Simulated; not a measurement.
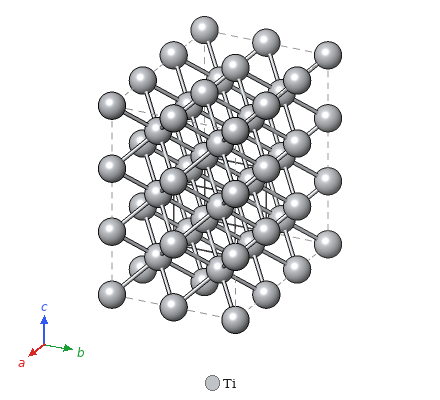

Ti (Im-3m, No. 229): the geometry relaxed (final pressure about 19 GPa) with DFT, PAW plane waves, r2scan; the starting structure was generated, so it need not be a known form of this composition.

```
Ti
1.0
     3.10968    0.00000    0.00000
     0.00000    3.10968    0.00000
     0.00000    0.00000    3.10968
Ti
2
Direct
  0.00000 0.00000 0.00000
  0.50000 0.50000 0.50000
```

Q: What will a HAADF-like image along [211] show? Simulation: incoherent imaging, intensity Z^1.8 per atom, probe width 0.50 Å, thin sample. Shot noise was added.

A: The columns repeat on a rectangular net of 0.90 × 2.20 Å (plane group p2mm). All columns are alike (Ti). The shortest distance between visible columns is 0.90 Å in projection. Along the beam the structure repeats every 7.62 Å (by the cell; the image doesn't show it).

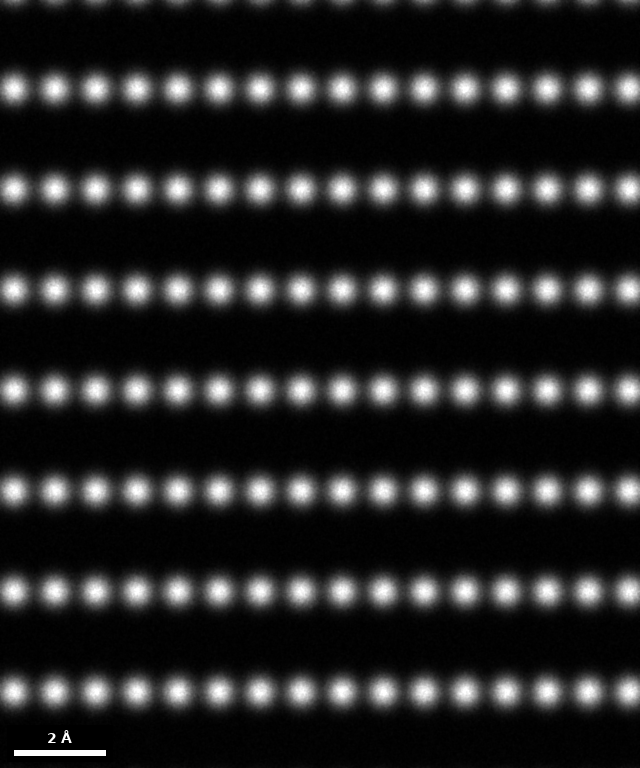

The simulated image.

Run time: the run behind this needed 6.3 s of wall time on 2 threads of Arm Neoverse V1. The command was `dft run input.yaml --threads 2 --pin off --max-ram 3584MiB --backend cpu --events-out ev --progress --plain --runs-dir out`. The host was shared, so the time is rough. The program was a development build.
